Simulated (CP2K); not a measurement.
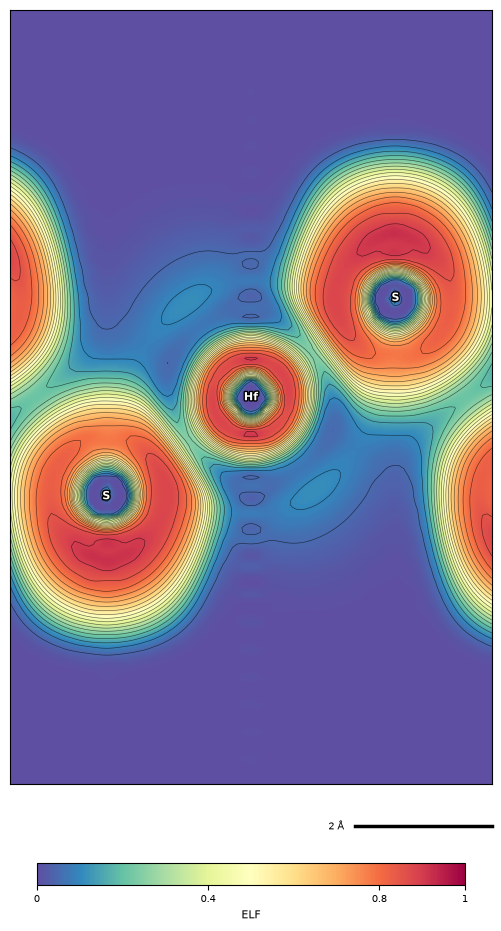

HfS$_{2}$. ELF on the (110) plane of the calculation cell, a cut from vacuum to vacuum.

Level of theory: Kohn-Sham DFT of a periodic cell, PBE, GTH-PBE with UZH-TZVP basis in CP2K 2026.2.

Question: Interpret the plot.

Answer:
- Atoms in the plane: Hf and S.
- Hf–S (2.56 Å): the ELF peaks at about 0.85 in the valence shell of S, 0.8 Å from its nucleus, and is about 0.40 at the midpoint.
- The features right at Hf lie inside the core regions, where the map follows smoothed inner orbitals and isn't to be read closely.

The CP2K run behind this took 26 s on 2 threads of Arm Neoverse V1. The command was `OMP_NUM_THREADS=2 cp2k.psmp -i hfs2_workfunction.inp -o hfs2_workfunction.out`. The host was shared with other jobs.
